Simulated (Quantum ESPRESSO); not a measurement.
# Relaxation of cell and atoms, with input and output: Ta3Ge (part 3 of 3)

The same run, continued: Ta3Ge (Fm-3m, 4 atoms in the cell); Kohn-Sham DFT of a periodic cell, PBE with D3, unnamed-code NC SR PBE, no spin polarisation (Quantum ESPRESSO 7.5); cutoff 1061.24 eV, 3×3×3 k-mesh, cold smearing of 0.2 eV. The structure was made by swapping elements on the sites of another compound; it need not be a known phase.

Geometry of the input (Å; fractional positions):
```
0.0000  3.2115  3.2115
3.2115  0.0000  3.2115
3.2115  3.2115  0.0000
Ta 0.2500  0.2500  0.2500
Ta 0.7500  0.7500  0.7500
Ta 0.5000  0.5000  0.5000
Ge 0.0000  0.0000  0.0000
```

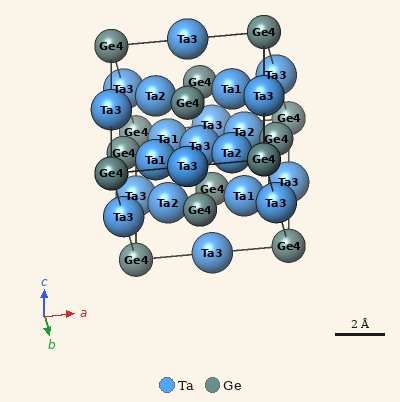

**Figure 1.** The structure (spheres-only view of the cell 4 times as large as that of the calculation, set on its symmetry axes, seen at an oblique angle; atoms are numbered from 1 in the order of the input). An atom can appear more than once, as a periodic image.

The program's output, continued
```
          total   stress  (Ry/bohr**3)                   (kbar)     P=        0.02
   0.00000012  -0.00000000  -0.00000000            0.02       -0.00       -0.00
  -0.00000000   0.00000012  -0.00000000           -0.00        0.02       -0.00
  -0.00000000  -0.00000000   0.00000012           -0.00       -0.00        0.02

     Energy error            =      7.2E-08 Ry
     Gradient error          =      4.1E-30 Ry/Bohr
     Cell gradient error     =      1.7E-02 kbar

     bfgs converged in   4 scf cycles and   3 bfgs steps
     (criteria: energy <  1.0E-05 Ry, force <  4.0E-04 Ry/Bohr, cell <  3.0E-01 kbar)

     End of BFGS Geometry Optimization

     Final enthalpy           =   -1957.4626046752 Ry

     File ./tmp/pwscf.bfgs deleted, as requested
Begin final coordinates
     new unit-cell volume =    458.58713 a.u.^3 (    67.95560 Ang^3 )
     density =     15.03950 g/cm^3

CELL_PARAMETERS (angstrom)
  -0.000000000   3.238906575   3.238906575
   3.238906575  -0.000000000   3.238906575
   3.238906575   3.238906575  -0.000000000

ATOMIC_POSITIONS (angstrom)
Ta               1.6194532875        1.6194532875        1.6194532875
Ta               4.8583598626        4.8583598626        4.8583598626
Ta               3.2389065751        3.2389065751        3.2389065751
Ge              -0.0000000000       -0.0000000000        0.0000000000
End final coordinates

     Final scf calculation at the relaxed structure.
     The G-vectors are recalculated for the final unit cell
     Results may differ from those at the preceding step.

     G-vector sticks info
     --------------------
     sticks:   dense  smooth     PW     G-vecs:    dense   smooth      PW
     Sum        1627    1627    439                42735    42735    6231

     Using Slab Decomposition

     bravais-lattice index     =            0
     lattice parameter (alat)  =       8.5827  a.u.
     unit-cell volume          =     458.5871 (a.u.)^3
     number of atoms/cell      =            4
     number of atomic types    =            2
     number of electrons       =        95.00
     number of Kohn-Sham states=           61
     kinetic-energy cutoff     =      78.0000  Ry
     charge density cutoff     =     312.0000  Ry
     scf convergence threshold =      8.0E-12
     mixing beta               =       0.5000
     number of iterations used =            8  plain     mixing
     press convergence thresh. =      3.0E-01
     Exchange-correlation= PBE
                           (   1   4   3   4   0   0   0)

     celldm(1)=   8.582713  celldm(2)=   0.000000  celldm(3)=   0.000000
     celldm(4)=   0.000000  celldm(5)=   0.000000  celldm(6)=   0.000000

     crystal axes: (cart. coord. in units of alat)
               a(1) = (  -0.000000   0.713137   0.713137 )
               a(2) = (   0.713137  -0.000000   0.713137 )
               a(3) = (   0.713137   0.713137  -0.000000 )

     reciprocal axes: (cart. coord. in units 2 pi/alat)
               b(1) = ( -0.701128  0.701128  0.701128 )
               b(2) = (  0.701128 -0.701128  0.701128 )
               b(3) = (  0.701128  0.701128 -0.701128 )

     PseudoPot. # 1 for Ta read from file:
     Ta.upf
     Pseudo is Norm-conserving + core correction, Zval = 27.0
    unnamed make-channels, of a published file: Generated using ONCVPSP code by D. R.
     Using radial grid of 1450 points,  8 beta functions with:
                l(1) =   0
                l(2) =   0
                l(3) =   1
                l(4) =   1
                l(5) =   2
                l(6) =   2
                l(7) =   3
                l(8) =   3

     PseudoPot. # 2 for Ge read from file:
     Ge.upf
     Pseudo is Norm-conserving + core correction, Zval = 14.0
    unnamed make-channels, of a published file: Generated using ONCVPSP code by D. R.
     Using radial grid of 1560 points,  6 beta functions with:
                l(1) =   0
                l(2) =   0
                l(3) =   1
                l(4) =   1
                l(5) =   2
                l(6) =   2

     atomic species   valence    mass     pseudopotential
     Ta               27.00   180.94790     Ta( 1.00)
     Ge               14.00    72.63000     Ge( 1.00)

     48 Sym. Ops., with inversion, found

   Cartesian axes

     site n.     atom                  positions (alat units)
         1        Ta     tau(   1) = (   0.3565683   0.3565683   0.3565683  )
         2        Ta     tau(   2) = (   1.0697048   1.0697048   1.0697048  )
         3        Ta     tau(   3) = (   0.7131365   0.7131365   0.7131365  )
         4        Ge     tau(   4) = (  -0.0000000  -0.0000000   0.0000000  )

     --------------------------------------------
     DFT-D3 Dispersion Correction (3-body terms):
     --------------------------------------------
       Reference C6 values for interpolation:

         atom   Coordination number   C6
         Ge         0.000           727.09
         Ge         0.943           633.70
         Ge         1.945           573.31
         Ge         2.919           459.90
         Ge         3.897           360.58
         Ta         0.000          2327.65
         Ta         1.946          1319.50
         Ta         2.899           917.54

       Values used:

         atom   Coordination number  R0_AB[au]  C6      C8
         Ta        12.592            3.872    917.54 163439.10
         Ta        12.592            3.872    917.54 163439.10
         Ta        10.951            3.872    917.54 163439.10
         Ge        10.051            3.649    360.58  33210.59

         Molecular C6 ( Ry / a.u.^6 ) =     12056.83

     number of k points=     4  Marzari-Vanderbilt smearing, width (Ry)=  0.0147
                       cart. coord. in units 2pi/alat
        k(    1) = (   0.0000000   0.0000000   0.0000000), wk =   0.0740741
        k(    2) = (   0.2337093   0.2337093  -0.2337093), wk =   0.5925926
        k(    3) = (   0.4674187  -0.0000000   0.0000000), wk =   0.4444444
        k(    4) = (  -0.0000000  -0.4674187   0.4674187), wk =   0.8888889

     Dense  grid:    42735 G-vectors     FFT dimensions: (  50,  50,  50)

     Check: negative core charge=   -0.051551

     Initial potential from superposition of free atoms

     starting charge      94.9964, renormalised to      95.0000
     Starting wfcs are   60 atomic +    1 random wfcs

     Self-consistent Calculation

     iteration #  1     ecut=    78.00 Ry     beta= 0.50
     CG style diagonalization
     c_bands:  3 eigenvalues not converged
     ethr =  1.00E-06,  avg # of iterations =  7.6

     total energy              =   -1957.43248748 Ry
     estimated scf accuracy    <       0.12812715 Ry

     iteration #  2     ecut=    78.00 Ry     beta= 0.50
     CG style diagonalization
     ethr =  1.35E-04,  avg # of iterations =  3.4

     total energy              =   -1957.44461810 Ry
     estimated scf accuracy    <       0.07006598 Ry

     iteration #  3     ecut=    78.00 Ry     beta= 0.50
     CG style diagonalization
     ethr =  7.38E-05,  avg # of iterations =  3.2

     total energy              =   -1957.46137041 Ry
     estimated scf accuracy    <       0.01025197 Ry

     iteration #  4     ecut=    78.00 Ry     beta= 0.50
     CG style diagonalization
     ethr =  1.08E-05,  avg # of iterations =  3.1

     total energy              =   -1957.46246642 Ry
     estimated scf accuracy    <       0.00071356 Ry

     iteration #  5     ecut=    78.00 Ry     beta= 0.50
     CG style diagonalization
     ethr =  7.51E-07,  avg # of iterations =  3.5

     total energy              =   -1957.46260651 Ry
     estimated scf accuracy    <       0.00020475 Ry

     iteration #  6     ecut=    78.00 Ry     beta= 0.50
     CG style diagonalization
     ethr =  2.16E-07,  avg # of iterations =  3.1

     total energy              =   -1957.46262720 Ry
     estimated scf accuracy    <       0.00001109 Ry

     iteration #  7     ecut=    78.00 Ry     beta= 0.50
     CG style diagonalization
     ethr =  1.17E-08,  avg # of iterations =  3.9

     total energy              =   -1957.46263368 Ry
     estimated scf accuracy    <       0.00000248 Ry

     iteration #  8     ecut=    78.00 Ry     beta= 0.50
     CG style diagonalization
     ethr =  2.62E-09,  avg # of iterations =  3.2

     total energy              =   -1957.46263371 Ry
     estimated scf accuracy    <       0.00000047 Ry

     iteration #  9     ecut=    78.00 Ry     beta= 0.50
     CG style diagonalization
     ethr =  4.99E-10,  avg # of iterations =  3.6

     total energy              =   -1957.46263386 Ry
     estimated scf accuracy    <       0.00000030 Ry

     iteration # 10     ecut=    78.00 Ry     beta= 0.50
     CG style diagonalization
     ethr =  3.17E-10,  avg # of iterations =  3.1

     total energy              =   -1957.46263392 Ry
     estimated scf accuracy    <          3.2E-09 Ry

     iteration # 11     ecut=    78.00 Ry     beta= 0.50
     CG style diagonalization
     ethr =  3.39E-12,  avg # of iterations =  4.2

     total energy              =   -1957.46263392 Ry
     estimated scf accuracy    <          7.1E-10 Ry

     iteration # 12     ecut=    78.00 Ry     beta= 0.50
     CG style diagonalization
     ethr =  7.42E-13,  avg # of iterations =  3.5

     total energy              =   -1957.46263392 Ry
     estimated scf accuracy    <          2.8E-10 Ry

     iteration # 13     ecut=    78.00 Ry     beta= 0.50
     CG style diagonalization
     ethr =  3.00E-13,  avg # of iterations =  3.3

     total energy              =   -1957.46263392 Ry
     estimated scf accuracy    <          5.3E-11 Ry

     iteration # 14     ecut=    78.00 Ry     beta= 0.50
     CG style diagonalization
     ethr =  1.00E-13,  avg # of iterations =  3.1

     total energy              =   -1957.46263392 Ry
     estimated scf accuracy    <          9.7E-12 Ry

     iteration # 15     ecut=    78.00 Ry     beta= 0.50
     CG style diagonalization
     ethr =  1.00E-13,  avg # of iterations =  3.0
```

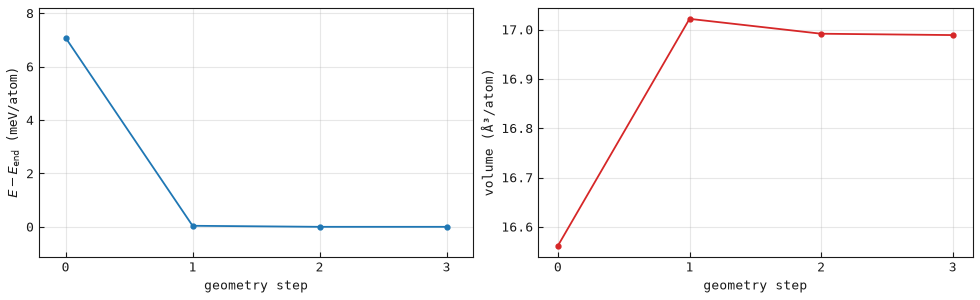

**Figure 2.** Progress of the relaxation, step by step (steps are counted from 0).

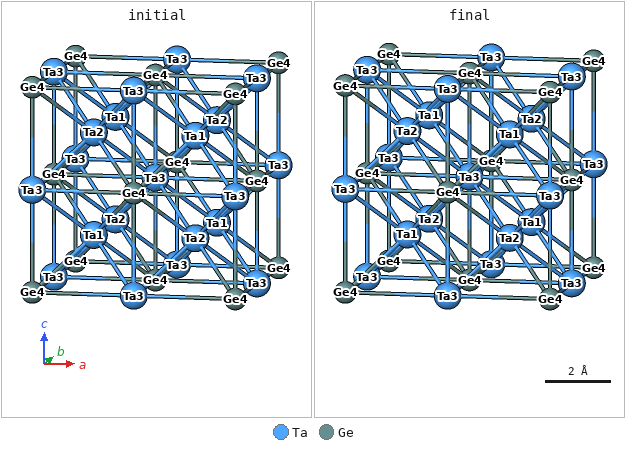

**Figure 3.** Before (left) and after (right) the relaxation, at one scale (ball-and-stick view of the cell 4 times as large as that of the calculation, set on its symmetry axes, seen slightly off an axis). The energy falls by 7.1 meV per atom in 3 geometry steps. All forces vanish by symmetry, so only the cell relaxes. The atoms keep their places relative to the cell (all moves are under 0.005 Å). The volume changes by +2.6 %, with a = b = c 6.423 → 6.478 Å (+0.9 %). Among the contacts that change: Ta3–Ge4 3.212 → 3.239 Å, Ta1–Ta3 2.781 → 2.805 Å, Ta1–Ge4 2.781 → 2.805 Å. The space group stays Fm-3m (No. 225). (Atoms are counted from 1 in the order of the input.)

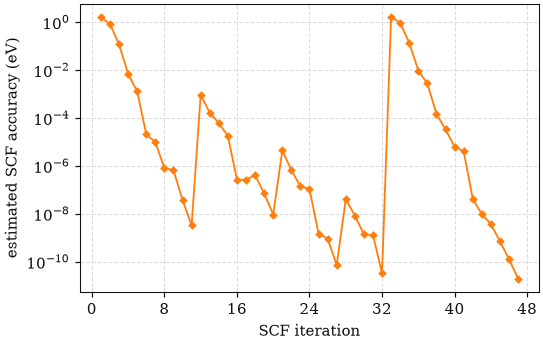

**Figure 4.** Convergence of the self-consistent field: estimated SCF accuracy against the iteration. The field takes 47 iterations in all.

```
     End of self-consistent calculation

          k = 0.0000 0.0000 0.0000 (  5329 PWs)   bands (ev):

   -42.3235 -42.2771 -41.7932  -8.9505  -8.9505  -8.9505  -8.9480  -8.9480
    -8.9480  -8.1877  -8.1877  -8.1877   0.5273   0.5273   0.5273   0.5510
     0.5510   5.8508   5.8585   5.8774   5.8774   5.8774   5.8900   5.8900
     5.8900   5.8938   5.8938   5.8938   5.9025   5.9025   5.9025   6.3502
     6.3502   6.3502   6.4099   6.4099   6.4099   6.4786  14.1046  21.3655
    21.3655  21.3655  21.7623  21.7623  24.3987  24.5058  24.5058  24.5058
    28.1490  28.1490  28.1490  29.4934  29.4934  30.0835  30.0835  30.1090
    30.1090  30.1090  32.8423  35.3101  38.8684

          k = 0.2337 0.2337-0.2337 (  5333 PWs)   bands (ev):

   -42.3070 -42.2849 -41.8024  -9.0738  -9.0738  -9.0645  -8.8566  -8.8566
    -8.7984  -8.2371  -8.1539  -8.1539   0.5210   0.5257   0.5257   0.5527
     0.5527   5.8547   5.8585   5.8804   5.8804   5.8805   5.8864   5.8864
     5.8870   5.8950   5.8956   5.8956   5.8993   5.9001   5.9001   6.3490
     6.3502   6.3502   6.4082   6.4082   6.4099   6.4780  15.2307  19.5366
    21.1001  21.1001  23.1732  23.3618  23.3618  24.2690  24.2690  25.7756
    26.3249  26.3249  27.3995  28.8336  28.8336  29.2347  29.2347  30.7688
    31.9104  32.2695  32.2695  34.1326  35.4827

          k = 0.4674-0.0000 0.0000 (  5365 PWs)   bands (ev):

   -42.3041 -42.2847 -41.8056  -9.2077  -9.2077  -8.9899  -8.7555  -8.7473
    -8.7473  -8.3633  -8.1233  -8.1233   0.5202   0.5245   0.5245   0.5521
     0.5525   5.8555   5.8590   5.8752   5.8817   5.8817   5.8831   5.8831
     5.8890   5.8914   5.8921   5.8921   5.9054   5.9060   5.9060   6.3495
     6.3495   6.3501   6.4070   6.4090   6.4090   6.4779  15.4709  19.0298
    21.9439  22.3191  22.3191  22.5800  22.9336  24.3168  24.3168  26.2105
    26.2105  26.7681  26.9486  27.7218  29.2203  29.3778  29.9489  30.6798
    30.6798  30.8247  33.6915  34.3293  35.0319

          k =-0.0000-0.4674 0.4674 (  5354 PWs)   bands (ev):

   -42.2934 -42.2923 -41.8088  -9.1863  -9.1791  -8.9560  -8.9470  -8.7752
    -8.7074  -8.2177  -8.1730  -8.1260   0.5205   0.5212   0.5244   0.5525
     0.5532   5.8578   5.8579   5.8778   5.8798   5.8801   5.8853   5.8855
     5.8870   5.8886   5.8930   5.8937   5.9033   5.9038   5.9079   6.3490
     6.3498   6.3498   6.4073   6.4077   6.4088   6.4776  15.8712  19.9777
    20.1359  21.6599  22.0204  23.4915  23.9803  24.4091  25.0955  25.2532
    25.4678  26.0312  26.9367  27.9546  28.9964  29.6353  29.8467  29.9559
    30.1356  31.8449  33.9074  34.2931  35.4428

     the Fermi energy is    25.3688 ev

!    total energy              =   -1957.46263392 Ry
     estimated scf accuracy    <          1.5E-12 Ry
     smearing contrib. (-TS)   =       0.00008262 Ry
     internal energy E=F+TS    =   -1957.46271655 Ry

     The total energy is F=E-TS. E is the sum of the following terms:
     one-electron contribution =    -685.97265675 Ry
     hartree contribution      =     447.67778704 Ry
     xc contribution           =    -339.32818181 Ry
     ewald contribution        =   -1379.70455926 Ry
     DFT-D3 Dispersion         =      -0.13510577 Ry

     convergence has been achieved in  15 iterations

     Forces acting on atoms (cartesian axes, Ry/au):

     atom    1 type  1   force =     0.00000000   -0.00000000    0.00000000
     atom    2 type  1   force =    -0.00000000    0.00000000   -0.00000000
     atom    3 type  1   force =     0.00000000    0.00000000    0.00000000
     atom    4 type  2   force =     0.00000000    0.00000000   -0.00000000

     Total force =     0.000000     Total SCF correction =     0.000000

     Computing stress (Cartesian axis) and pressure

          total   stress  (Ry/bohr**3)                   (kbar)     P=        0.22
   0.00000148   0.00000000   0.00000000            0.22        0.00        0.00
   0.00000000   0.00000148   0.00000000            0.00        0.22        0.00
   0.00000000   0.00000000   0.00000148            0.00        0.00        0.22

=------------------------------------------------------------------------------=
   JOB DONE.
=------------------------------------------------------------------------------=
```

Cost: the PBE+D3 cell relaxation behind this (4 atoms in its input) took 3.7 min of wall time on one thread of Intel Xeon Platinum 8375C (Ice Lake). Launch command: `OMP_NUM_THREADS=1 pw.x -in pw.in > pw.out`. The host was shared with other jobs.
